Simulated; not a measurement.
Ti3O

Input

```
crystal:
  lattice:
    - [4.0623618037, 0.0, 0.0]
    - [0.0, 4.0623618037, 0.0]
    - [0.0, 0.0, 4.0623618037]
  atoms:
    - { symbol: Ti, position: [0.0, 0.5, 0.5] }
    - { symbol: Ti, position: [0.5, 0.0, 0.5] }
    - { symbol: Ti, position: [0.5, 0.5, 0.0] }
    - { symbol: O, position: [0.5, 0.5, 0.5] }
basis:
  ecutwfc: 420
kpoints:
  mp_grid: { grid: [12, 12, 12] }
  band_path:
    path:
      - [[0.0, 0.0, 0.0], [0.0, 0.5, 0.0], [0.5, 0.5, 0.0], [0.0, 0.0, 0.0], [0.5, 0.5, 0.5], [0.0, 0.5, 0.0]]
      - [[0.5, 0.5, 0.5], [0.5, 0.5, 0.0]]
    npoints: 14
hamiltonian:
  xc: pbe
scf:
  occupations: { method: gaussian, width: 0.1 }
  n_extra_bands: 10
output:
  forces: true
  stress: true
  eigenvalues: true
  populations: true
  dos: { projected: true, de: 0.02, nscf_kmesh: { grid: [15, 15, 15] } }
  bader: true
  write_density: true
  write_potential: true
  elf: true
  volumetric_format: npy
```

Run with:

```sh
dft run input.yaml --threads 1 --pin off --max-ram 2560MiB --backend cpu --events-out ev --progress --plain --runs-dir out
```

Below, planes, directions and counts refer to the conventional cell (a = 4.06 Å, b = 4.06 Å, c = 4.06 Å, α = 90.00°, β = 90.00°, γ = 90.00°).

Space group Pm-3m; a structure generated by program, which may or may not match a known phase; computed without spin polarisation.

Method: DFT PBE, scalar-relativistic, plane waves, PAW.

The density is the valence pseudo-density of a PAW calculation; it isn't the true density close to the nuclei.

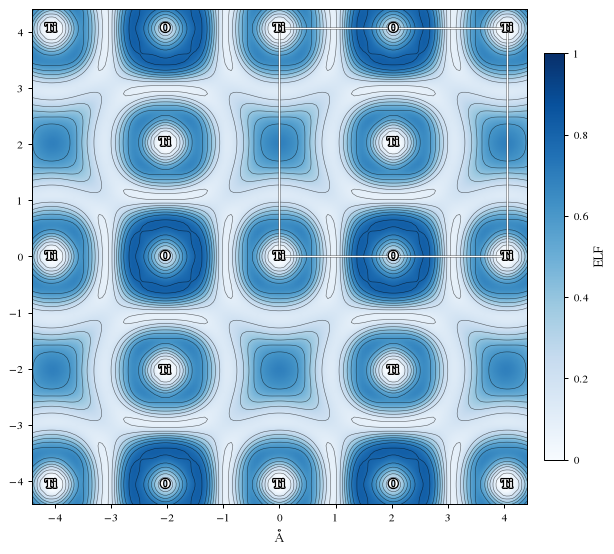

Figure 1. Electron localisation function on the (010) plane of the conventional cell.

What does the map show?

The plane passes through Ti and O nuclei. Ti–O (2.03 Å): the ELF peaks at about 0.80 in the valence shell of O, 0.6 Å from its nucleus, and is about 0.10 at the midpoint; no localised pair shows between them. Ti–Ti (2.87 Å): the ELF is about 0.15 at the midpoint; no shared electron pair shows on this line. The features right at Ti lie inside the PAW spheres, where the map follows smoothed inner orbitals and isn't to be read closely.

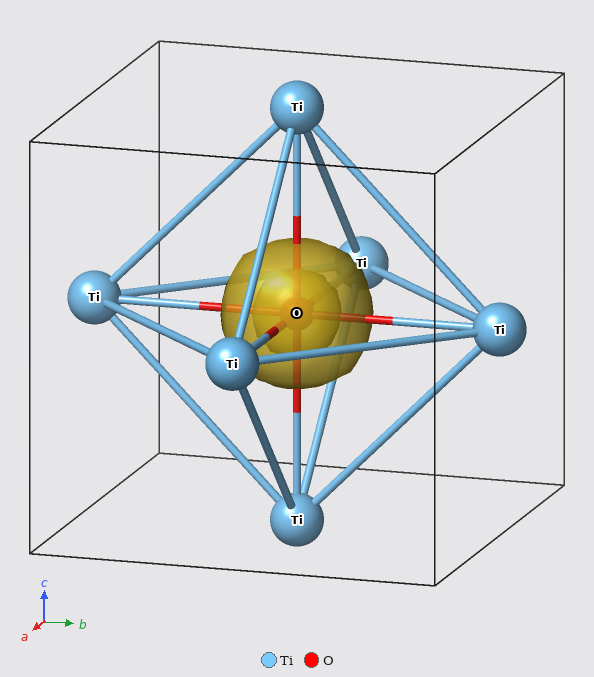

Figure 2. Isosurface of the ELF at 0.75 (yellow), seen slightly off an axis. Only the valence region is drawn (cores and ρ < 0.01 e/Å³ removed). Sticks mark near contacts.

What do the ELF domains correspond to?

The ELF exceeds this value in one region wrapped around O (its valence shell), counted in one cell of 4 atoms. Any copies at cell faces, edges or corners count once.

Metal or insulator at this level of theory?

It has no gap at the Fermi level in this calculation; for some compounds with open d or f shells that is a failure of the functional, or of the magnetic order tried, and not a property.

How much charge does the calculation move between the atoms?

Electrons move from Ti towards O. Bader charges: Ti +0.57 and O −1.72 e.

The PBE single point behind this (4 atoms in its input) took 48 s of wall time on one thread of Arm Neoverse V2, with a peak memory of 0.42 GiB. The host was shared, so the time is rough. The program was a development build.
